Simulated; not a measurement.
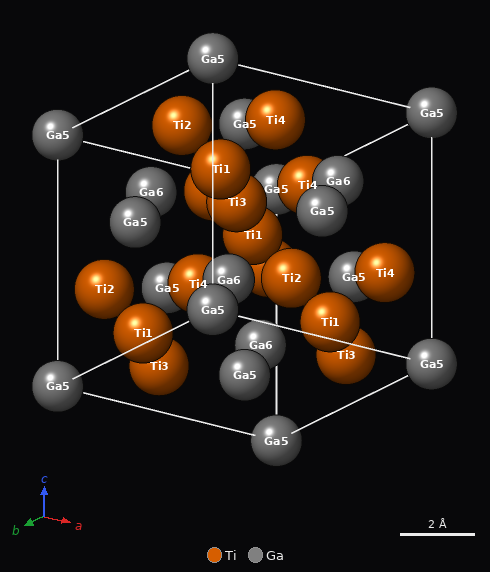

This is the input geometry for a relaxation of crystalline Ti2Ga (built on the cubic Laves (C15)_227 type). Style: spheres-only. Shown: the conventional cell (4 times the calculation's cell), from a free direction. Lengths and directions refer to the drawn axes.

Case: cubic Laves (C15) type (Fd-3m, No. 227).

These are results of DFT r2SCAN, scalar-relativistic, plane waves, PAW, not measurements.

Input
```yaml
crystal:
  lattice:
    - [0.0, 3.651855608, 3.651855608]
    - [3.651855608, 0.0, 3.651855608]
    - [3.651855608, 3.651855608, 0.0]
  atoms:
    - { symbol: Ti, position: [0.625, 0.625, 0.625] }
    - { symbol: Ti, position: [0.125, 0.625, 0.625] }
    - { symbol: Ti, position: [0.625, 0.625, 0.125] }
    - { symbol: Ti, position: [0.625, 0.125, 0.625] }
    - { symbol: Ga, position: [0.0, 0.0, 0.0] }
    - { symbol: Ga, position: [0.25, 0.25, 0.25] }
basis:
  ecutwfc: 500
kpoints:
  mp_grid: { grid: [10, 10, 10] }
hamiltonian:
  xc: r2scan
scf:
  occupations: { method: gaussian, width: 0.1 }
output:
  forces: true
  stress: true
  eigenvalues: true
relax:
  adjacent_minimum: "off"
  f_tol: 0.01
  max_steps: 80
  cell: { stress_tol: 0.05 }
```

Run as
```bash
dft run input.yaml --threads 1 --pin off --max-ram 2560MiB --backend cpu --events-out ev --progress --plain --runs-dir out
```

**Predict the outcome.**

No atom moves by more than 0.005 Å relative to the cell. The drawn cell changes as follows: a = b = c 7.304 → 7.395 Å (+1.3 %); the volume changes by +3.8 %. Among the contacts that change: Ti1–Ga5 3.028 → 3.066 Å, Ti1–Ti2 2.582 → 2.615 Å. The space group stays Fd-3m (No. 227). The energy falls by 6.5 meV per atom in 1 accepted move (2 points after the start). All forces vanish by symmetry, so only the cell relaxes. Pressure: 3.50 GPa at the start and −0.02 GPa at the end. The SCF was repeated once at an unchanged geometry on a basis and grid sized afresh for the cell, which shifted the energy by 0.4 meV per atom at most. Cost: 40 s on 1 thread of Intel(R) Xeon(R) 6975P-C (Granite Rapids), with other jobs on the host, peak memory 0.84 GiB.

History of the run:

```tsv
step	E − E(0), meV/atom	pressure, GPa	volume, Å³/atom	note
0	0.00	3.50	16.234	
1	-6.14	-0.03	16.851	
2	-6.54	-0.02	16.851	same geometry, new basis
```

Final geometry:

```xyz
6
Lattice="0.0000 3.6976 3.6976 3.6976 0.0000 3.6976 3.6976 3.6976 0.0000" Properties=species:S:1:pos:R:3 pbc="T T T"
Ti    4.6220    4.6220    4.6220
Ti    4.6220    2.7732    2.7732
Ti    2.7732    2.7732    4.6220
Ti    2.7732    4.6220    2.7732
Ga    0.0000    0.0000    0.0000
Ga    1.8488    1.8488    1.8488
```

After the run, drawn alike:

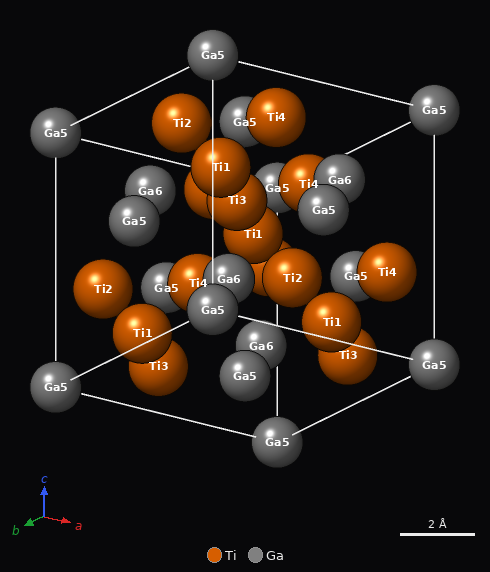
